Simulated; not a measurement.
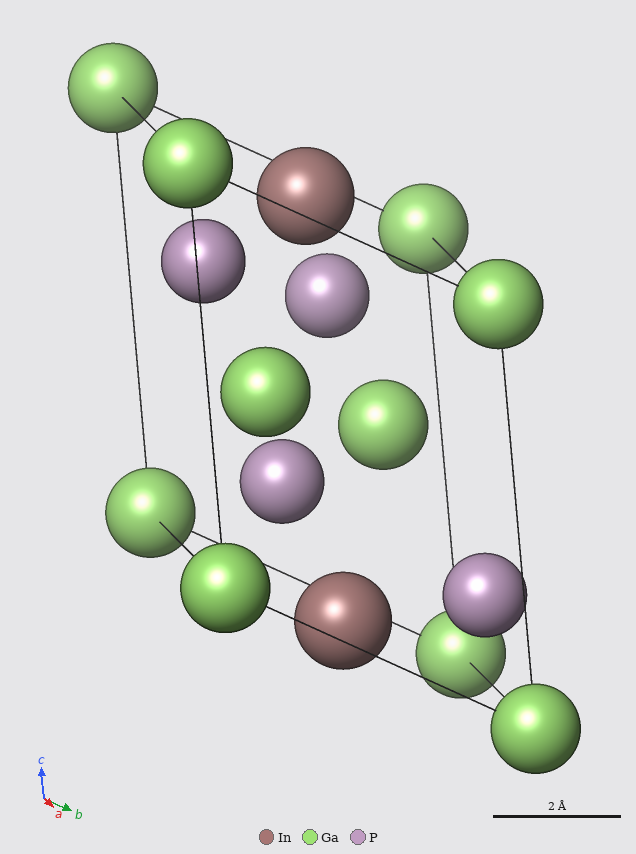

The crystal in a spheres-only representation, seen slightly off an axis. The cell (the run's own, in a reduced setting) is drawn as a box.

```
CELL_PARAMETERS angstrom
5.62044 0.00000 0.00000
0.00000 5.62044 0.00000
-2.81022 -2.81022 5.61011
ATOMIC_POSITIONS crystal
In 0.50000 0.50000 0.00000
Ga 0.25000 0.75000 0.50000
Ga 0.00000 0.00000 0.00000
Ga 0.75000 0.25000 0.50000
P 0.63296 0.10673 0.73969
P 0.36704 0.36704 0.26031
P 0.10673 0.63296 0.73969
P 0.89327 0.89327 0.26031
```

Level of theory: DFT PBE, scalar-relativistic, plane waves, PAW. Settings were E_cut = 420 eV, k-points about 0.20 Å⁻¹ apart, Gaussian smearing of 0.02 eV, no spin polarisation.

> Predict the Bader charges.

In +0.87 e; Ga +0.84 e; P -0.85 e.

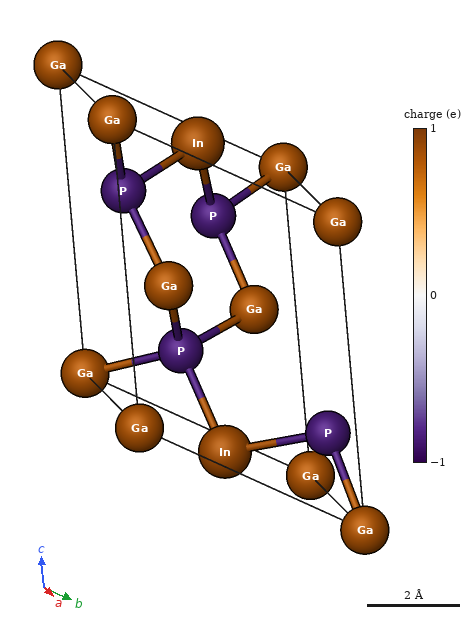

The atoms coloured by those charges.

Origin of the cell: a structure type filled with these elements by a generator (whether the compound takes this form wasn't checked). Earlier steps of the study, as a rule a relaxation of our own, may have changed the cell and positions, so they can lie some per cent off the listed ones. It was run through an electronic-structure code as a DFT input.

Time and hardware: the PBE single point behind this (8 atoms in its input) took 1.9 min of wall time on 4 threads of Arm Neoverse V1, with a peak memory of 1.3 GiB. The command was `dft run input.yaml --threads 4 --pin off --max-ram 8192MiB --backend cpu --events-out ev --progress --plain --runs-dir out`. The host was shared, and the program was a development build.
